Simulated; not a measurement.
## MgO: band-structure calculation

- system: MgO (Pm-3m, 2 atoms in the cell)
- method: DFT, r2SCAN, plane waves, PAW, no spin polarisation

The structure was built on a prototype by a generator. The geometry comes from this level: r2SCAN (a point of a series of strains). It belongs to a series of runs on one base structure; here: hydrostatic strain +1.2%. Figures and captions count atoms from 1; the log counts them from 0 in places.

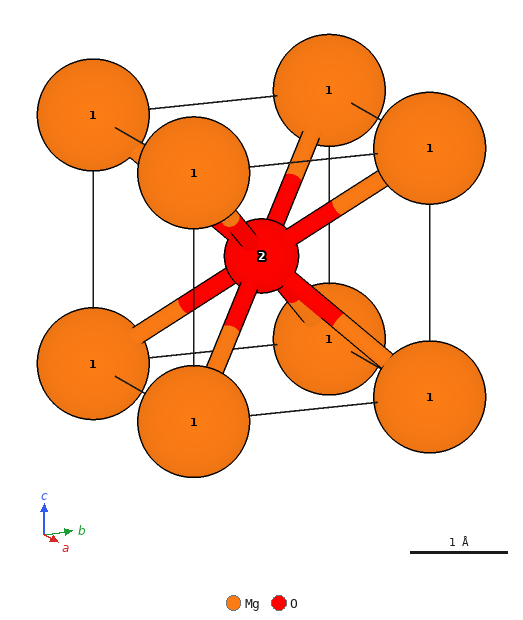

Figure 1. The structure as given in the input (ball-and-stick view of the cell of the calculation, seen slightly off an axis; atoms are numbered from 1 in the order of the input).

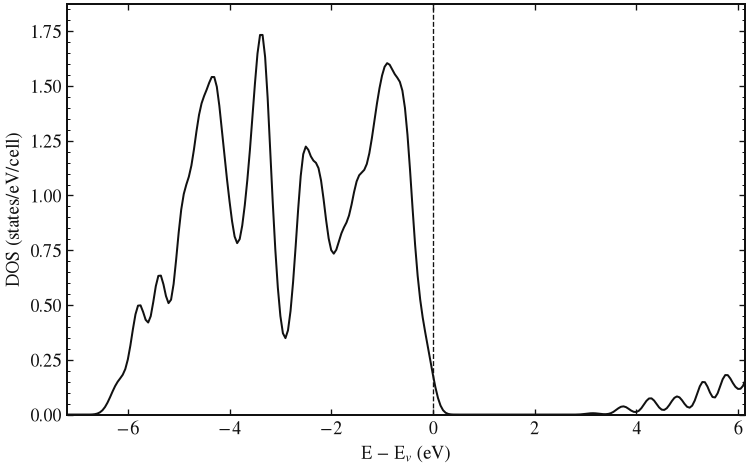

Figure 2. Density of states (the curve is built from the levels of the k mesh with Gaussians 0.3 eV wide, which also blur the band edges), with energies from the valence-band top. There is a gap of 3.14 eV on the k-point mesh. Small ripples come from the finite k-point mesh.

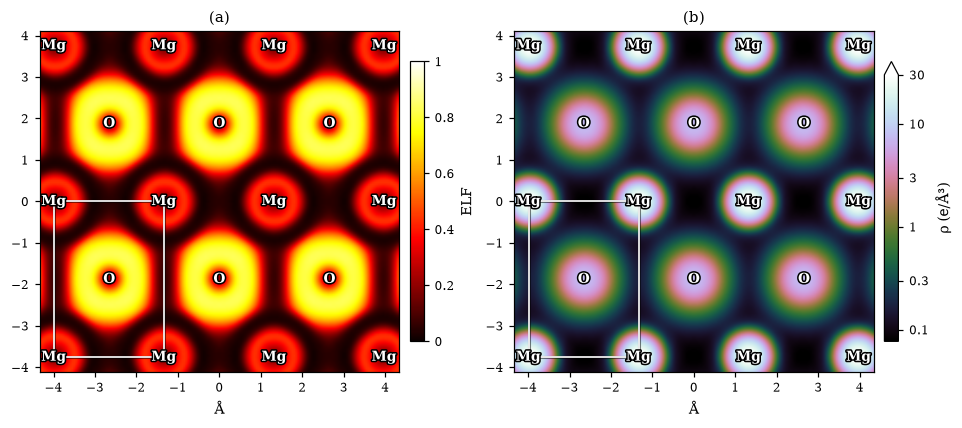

Figure 3. (a) electron localisation function; (b) valence electron density on the (101̄) plane of the conventional cell. Atoms in the plane: Mg and O. Away from the nuclei the density in this plane falls to 0.08 e/Å³ at its lowest. The fields are those of the smooth PAW valence density.

The input and output of the run follow.

## The input
```yaml
crystal:
  lattice:
    - [2.6556162495, 0.0, 0.0]
    - [0.0, 2.6556162495, 0.0]
    - [0.0, 0.0, 2.6556162495]
  atoms:
    - { symbol: Mg, position: [0.0, 0.0, 0.0] }
    - { symbol: O, position: [0.5, 0.5, 0.5] }
kpoints:
  mp_grid: { grid: [10, 10, 10] }
  band_path:
    path: [[0.0, 0.0, 0.0], [0.0, 0.5, 0.0], [0.5, 0.5, 0.0], [0.5, 0.5, 0.5]]
    npoints: 1
hamiltonian:
  xc: r2scan
scf:
  occupations: { method: fixed }
  n_extra_bands: 4
output:
  forces: true
  stress: true
  eigenvalues: true
  write_density: true
  write_potential: true
  elf: true
  volumetric_format: npy
```

Run as:
```bash
dft run input.yaml --threads 4 --pin off --max-ram 3686MiB --backend cpu --events-out ev --progress --plain --runs-dir out
```

## What the program printed
```
scf.n_extra_bands = 4 over 8 filled bands (N_el = 16.0): the run solves 12 bands
Engine: dft, x86_64-unknown-linux-gnu
Pseudopotentials: kind: paw
Pseudopotential: Mg, paw, valence charge 10, recommended cutoff 500 eV (meta_gga), Mg.paw
Pseudopotential: O, paw, valence charge 6, recommended cutoff 500 eV (meta_gga), O.paw
Functional definition: r2SCAN
  parameter k0 = 0.174
  parameter k1 = 0.065
  parameter a1 = 4.9479
  exchange = r2scan_x(k0 = k0, k1 = k1, a1 = a1)
  correlation = r2scan_c
Crystal: 2 atoms, lattice volume = 18.728 Å³
Basis set: ecut = 500 eV, 461 PW (Γ), exchange–correlation on 80×80×80 points (64 copies of the dense FFT grid, shifted against one another)
Bands: 12, of which v1, the nominal top of the filled ones, is band 8 counted from 1 (7 counted from 0)
Symmetry: 48 space group operations
Space group: Pm-3m (ITA 221), of the structure as read, at distance tolerance 2.7e-5 Å
k-points: 56 of 1000
Non-local potential: Mg, projectors of the file, l = 0: 3, l = 1: 2, l = 2: 1
Non-local potential: O, projectors of the file, l = 0: 2, l = 1: 2, l = 2: 1
PAW form: soft (Blöchl's): semilocal exchange-correlation on the pseudo side does not see the compensation charge
PAW frozen core: Mg, regenerated for the run's functional (the file was generated under x = pbe(κ = 0.804, μ = 0.2195149727645171), c = pbe(β = 0.06672455060314922))
PAW frozen core: O, regenerated for the run's functional (the file was generated under x = pbe(κ = 0.804, μ = 0.2195149727645171), c = pbe(β = 0.06672455060314922))
PAW one-centre angular grid: Mg, 302 points (default); XC on 224 Gauss nodes
PAW one-centre angular grid: O, 302 points (default); XC on 160 Gauss nodes
Initial density: superposition of atomic densities (neutral atoms: chi_scale 0, normalization atom), corrected by the library's trained network
Initial wavefunctions: pseudopotential atomic-orbital guess
Functional: x = r2scan, c = r2scan; τ floored in thin density (d = 2e-4 eV/Å³)
SCF iter   1: F=—  HF=-2496.603310 eV  |F-HF|=—  |Δ(HF+E_count)|=         —  Δρ=1.00e-2  dr2=1.35e-2  dr2_τ=5.77e-2  ethr=1.77e-3  ⟨swp⟩=4.3  Hψ=3580  notcnv=0  defer=79
preconditioner: auto → none  [insulator: Δε(μ)=3.081 eV  Ē_g=18.808 eV  n_scr=6 (ndim 8)  ℏωp=24.3 eV  f_vac=0.000  ε∞_Penn≈2.7]
SCF iter   2: F=—  HF=-2496.702404 eV  |F-HF|=—  |Δ(HF+E_count)|=   9.91e-2  Δρ=5.02e-3  dr2=2.18e-3  dr2_τ=2.82e-4  ethr=8.47e-5  ⟨swp⟩=2.8  Hψ=1728  notcnv=0  defer=96
SCF iter   3: F=—  HF=-2496.702424 eV  |F-HF|=—  |Δ(HF+E_count)|=   2.02e-5  Δρ=1.03e-3  dr2=1.10e-4  dr2_τ=1.68e-5  ethr=1.36e-5  ⟨swp⟩=2.0  Hψ=795  notcnv=0  defer=101
SCF iter   4: F=—  HF=-2496.702417 eV  |F-HF|=—  |Δ(HF+E_count)|=   7.60e-6  Δρ=1.88e-4  dr2=5.58e-6  dr2_τ=5.51e-7  ethr=6.86e-7  ⟨swp⟩=2.1  Hψ=1098  notcnv=0  defer=94
SCF iter   5: F=—  HF=-2496.702416 eV  |F-HF|=—  |Δ(HF+E_count)|=   1.19e-6  Δρ=4.16e-5  dr2=1.07e-7  dr2_τ=3.33e-8  ethr=3.49e-8  ⟨swp⟩=2.1  Hψ=814  notcnv=0
SCF iter   6: F=-2496.702416 eV  HF=-2496.702416 eV  |F-HF|=4.68e-8  |Δ(HF+E_count)|=   2.11e-7  Δρ=2.08e-5  dr2=6.43e-8  dr2_τ=6.78e-9  ethr=6.25e-10  ⟨swp⟩=9.2  Hψ=4523  notcnv=0
SCF 1 converged in 6 iterations: F = -2496.702416 eV  dr2 = 6.43e-8
  greatest PAW one-centre occupation: 1.000 electrons in one spin orbital (limit 2), on the Mg atom at site 0 (counted from 0), in its partial waves of l = 0
NSCF: frozen V_eff on 4 k-points
SCF converged after 6 iterations
Free energy (F): -2496.702416 eV
Harris-Foulkes:  -2496.702416 eV  (|F-HF|=4.68e-8)
Internal energy: -2496.702416 eV  (E = F + TS)
E sigma→0 (E₀):  -2496.702416 eV
Fermi energy:    9.417898 eV
--- Per-component energies (eV) ---
  E_band       = -313.724087
  E_kinetic    = 255.037558
  E_local      = -1564.272340  (includes V_loc(G=0)·N_el)
  E_nonlocal   = 142.542121
  E_hartree    = 536.009095
  E_xc         = -102.681182
  E_vxc        = -148.349870  (∫ρ·V_xc dr)
  E_paw        = -456.213329  (= ΣΔE_a)
  E_vpaw       = -80.377996  (= ΣTr[D̂ρ^β])
  E_aug_tail   = 0.001016  (compensation charges beyond the density's cutoff)
  E_vtau       = 9.681870  (kinetic-family band-sum trace: ∫τ·v_τ [+ j·A + Jᵃ·Aᵃ] dr)
  E_ewald      = -1307.067206
  E_core_change = -0.058149  (= ΣΔE_core)
  E_smearing   = -0.000000  (= −TS)
  E_closure    = 0.000000  (closes the sum)
  Σ components = -2496.702416   (vs F -2496.702416, Δ=0.00e0)
--- Forces (eV/Å), atoms counted from 1 ---
  atom   1  Mg    -0.00000000     0.00000000    -0.00000000
  atom   2  O      0.00000000    -0.00000000    -0.00000000
  max |Σ_I F_I| component: 1.05e-29 eV/Å
--- Stress (GPa, compression-positive) ---
       -5.371147      -0.000000       0.000000
        0.000000      -5.371147       0.000000
        0.000000       0.000000      -5.371147
  P = ⅓ Tr σ = -5.3711 GPa (-53.711 kbar)
--- Band table (eV; the first three rows and the last of 56) ---
  k-point 0: bands = ["-68.2037", "-33.2554", "-33.2554", "-33.2554", "-9.9159", "8.4050", "8.4050", "8.4050", "12.5624", "20.7990", "20.7990", "30.7386"]
  k-point 1: bands = ["-68.2026", "-33.2665", "-33.2544", "-33.2544", "-9.8203", "7.6040", "8.4461", "8.4461", "13.1588", "20.9982", "21.0088", "30.5491"]
  k-point 2: bands = ["-68.2000", "-33.2956", "-33.2518", "-33.2518", "-9.5576", "6.0398", "8.5559", "8.5559", "14.2728", "21.2304", "21.6341", "29.9929"]
  k-point 55: bands = ["-68.1726", "-33.3369", "-33.3369", "-33.3369", "-7.1528", "5.8073", "5.8073", "5.8073", "17.7177", "17.7177", "17.7177", "26.7161"]
```

## File bands.tsv
```
# k_distance	band_0	band_1	band_2	band_3	band_4	band_5	band_6	band_7	band_8	band_9	band_10	band_11
# fermi_ev = 9.417898
# lock_threshold_ev = 1e-6
# [0, 0, 0] at k_distance = 0.000000
# [0, 0.5, 0] at k_distance = 1.182999
# [0.5, 0.5, 0] at k_distance = 2.365999
# [0.5, 0.5, 0.5] at k_distance = 3.548998
# levels_relative_to = fermi_ev
# free_energy_ev = -2496.702416
# largest_residual_norms_ev = 2.344e-4 1.855e-4 2.593e-4 2.996e-4 1.078e-3 4.323e-4 5.219e-4 6.044e-4 6.880e-4 5.737e-4 9.893e-4 1.182e-3
0.000000	-77.621562	-42.673296	-42.673296	-42.673296	-19.333765	-1.012874	-1.012874	-1.012874	3.144501	11.381071	11.381071	21.320724
1.182999	-77.610875	-42.789104	-42.662747	-42.662747	-18.174200	-6.365330	-0.558225	-0.558225	7.721954	10.253139	15.531133	18.366664
2.365999	-77.600488	-42.770110	-42.770110	-42.653342	-17.373155	-4.646817	-4.646817	0.000000	5.790119	13.087851	13.087851	14.129095
3.548998	-77.590456	-42.754760	-42.754760	-42.754760	-16.570683	-3.610555	-3.610555	-3.610555	8.299774	8.299774	8.299774	17.298173
```

## File v_z.tsv
```
# z_ang	v_es[eV]	v_tot[eV]
# format = dft-planar-average/11
# xc	r2scan
# density_cutoff_ev	2000
# datasets	Mg=:simpson_from_first_knot:soft:shift=0	O=:simpson_from_first_knot:soft:shift=0
# lattice	2.655616249	0.000000000	0.000000000
# lattice	0.000000000	2.655616249	0.000000000
# lattice	0.000000000	0.000000000	2.655616249
# sites	2
# site	12	0.000000000	0.000000000	0.000000000
# site	8	1.327808125	1.327808125	1.327808125
0.000000	-4.507104e0	-1.409335e1
0.132781	-3.679108e0	-1.328668e1
0.265562	-1.381841e0	-1.105840e1
0.398342	1.695914e0	-8.230614e0
0.531123	4.790763e0	-5.447508e0
0.663904	6.714556e0	-4.020851e0
0.796685	6.747215e0	-4.833069e0
0.929466	5.940002e0	-6.537466e0
1.062246	4.999768e0	-8.128957e0
1.195027	4.212010e0	-9.257437e0
1.327808	3.903886e0	-9.695018e0
1.460589	4.212010e0	-9.257437e0
1.593370	4.999768e0	-8.128957e0
1.726151	5.940002e0	-6.537466e0
1.858931	6.747215e0	-4.833069e0
1.991712	6.714556e0	-4.020851e0
2.124493	4.790763e0	-5.447508e0
2.257274	1.695914e0	-8.230614e0
2.390055	-1.381841e0	-1.105840e1
2.522835	-3.679108e0	-1.328668e1
```

## Summary

| quantity | value |
| --- | --- |
| outcome | converged |
| space group (tolerance 0.01 Å) | Pm-3m (221) |
| electrons treated | 16 |
| free energy | −2496.7024 eV |
| Fermi energy | 9.418 eV |
| gap on the k-point mesh | 3.14 eV |
| pressure | −5.37 GPa |
| largest force (length of the vector) | under 0.001 eV/Å |
| hardware | 4 threads of an x86-64 CPU, shared host |
| wall time | 0.54 s (CPU time 1.5 s) |
| peak memory | 0.42 GiB |

## Remarks

The cell is under a tension of 5.4 GPa at this level, so it is not at its volume of zero pressure.
